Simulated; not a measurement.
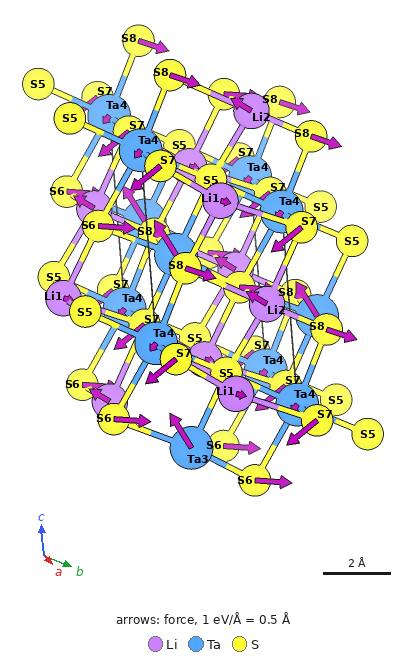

Starting geometry of a crystal of LiTaS2 (built on the MgZrN2-141 type type) with the computed forces as purple arrows. The picture is a ball-and-stick view of the cell of the calculation, reduced to other axes, seen slightly off an axis. Lengths and directions refer to the drawn axes.

Case: shaken.

All numbers below come from an electronic-structure code, DFT, PBEsol, plane waves, PAW. (plane-wave cutoff 420 eV; k-point mesh 6 × 6 × 6; occupations fermi dirac; smearing width 0.05 eV; no spin polarisation; cell and atoms relaxed; force threshold 0.01 eV/Å; at most 120 steps)

Q: Is this structure relaxed? If not, where do the atoms go?

A: It isn't relaxed: the largest force vector, on Ta3, is 2.56 eV/Å. The final displacements follow the starting forces only in part (cosine between the two patterns 0.49). Over 7 accepted moves (8 points after the start) the energy falls by 1.071 eV per cell of the calculation. The largest force component goes from 2.2 to 0.00063 eV/Å. Pressure: 9.05 GPa at the start and 0.02 GPa at the end. The SCF was repeated once at an unchanged geometry on a basis and grid sized afresh for the cell, which shifted the energy by 2.3 meV per cell of the calculation at most. The atom that moves furthest relative to the cell is S6 (0.30 Å roughly along [1 3 2]). By element the largest moves are S 0.30 Å, Ta 0.24 Å, Li 0.20 Å. Cell: a = b 4.851 → 4.985 Å (+2.8 %), c 5.966 → 6.349 Å (+6.4 %), α 113.1° → 116.0°, β 113.6° → 116.0°, γ 90.7° → 91.0°. Volume +6.2 %. Among the contacts that change: Li2–S8 2.083 → 2.483 Å, Ta3–Ta4 3.473 → 3.141 Å, Li2–S8 (another image) 2.774 → 2.503 Å, Li1–S8 2.316 → 2.556 Å. Bond angles that change, for instance: Ta3–S6–Ta4 83.8° → 103.1°, S5–Ta3–S7 177.3° → 159.1°, S5–Ta4–S6 92.9° → 76.9°. The space group (tolerance 0.01 Å) goes from P1 (No. 1) to C2/c (No. 15). Cost: 81 s on 4 threads of Arm Neoverse V2 (shared host), peak memory 0.72 GiB.
